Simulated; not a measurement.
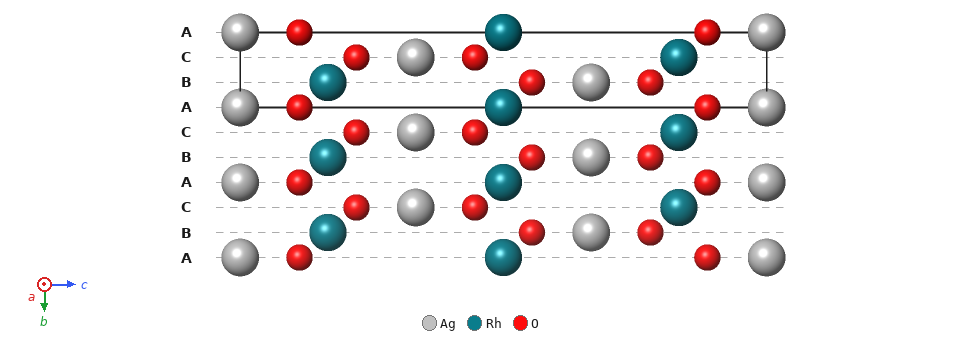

The picture looks along a close-packed row of the hexagonal mesh; c points to the right. The dashed lines mark the three columns A (0, 0), B (1/3, 2/3) and C (2/3, 1/3). The sequence starts with the first layer at or above the cell's origin.

AgRhO₂ (space group R-3m, No. 166): the input geometry of an electronic-structure calculation (not necessarily at equilibrium); the starting structure was generated, so it need not be a known form of this composition.

### Give the sequence of layers in one repeat, with element and column.

Ag(A) – O(A) – Rh(B) – O(C) – Ag(C) – O(C) – Rh(A) – O(B) – Ag(B) – O(B) – Rh(C) – O(A) (twelve layers in 18.69 Å).

### How are the O layers alone stacked?

O layers alone: ACCBBA, a sequence in which some neighbouring layers lie directly above each other.

### Which positions between or in the O layers do the other atoms fill?

Rh: three octahedral sites; Ag: three linear sites in each hexagonal cell.

Cost: the r2SCAN single point behind this (4 atoms in its input) took 2 s of wall time on 4 threads (processor not recorded). Command: `dft run input.yaml --threads 4 --pin off --max-ram 3686MiB --backend cpu --events-out ev --progress --plain --runs-dir out`. The program was a development build.
